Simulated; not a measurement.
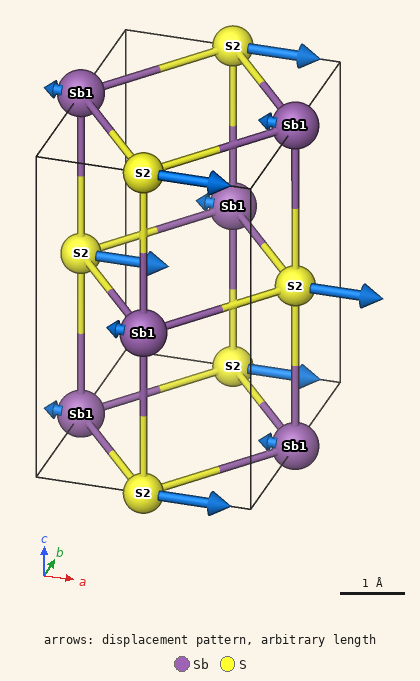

Lattice vibrations of solid SbS (a generated structure), at the zone centre. The optical levels lie at 77, 109, 122 cm⁻¹. One mode is drawn. Displacements are drawn as blue arrows; their common scale and sign are arbitrary. The picture is a ball-and-stick view of the conventional cell (2 times the calculation's cell), seen from a free direction. Lengths and directions refer to the drawn axes.

The calculation used DFT PBE, scalar-relativistic, plane waves, PAW. Set-up: plane-wave cutoff 420 eV; k-point mesh 20 × 20 × 20; occupations fermi dirac; smearing width 0.15 eV; no spin polarisation.

The frequencies depend somewhat on the k-mesh and the smearing.

> Which of these frequencies is the drawn mode's?

The level at 77 cm⁻¹. This is the B₃u mode, the lowest optical level, infrared-active by symmetry. The S sublattice moves against the Sb sublattice, along a; the kinetic energy is shared as S 79 %, Sb 21 %. In this calculation the crystal has no gap, so free carriers would screen its infrared response.

Timing: the PBE phonon run behind this needed 18 min of wall time on one thread of AMD EPYC (Zen 3), with a peak memory of 1.9 GiB. Launch command: `dft run input.yaml --threads 1 --pin off --max-ram 2560MiB --backend cpu --events-out ev --progress --plain --runs-dir out`. The host was shared, so the time is rough. The program was a development build.
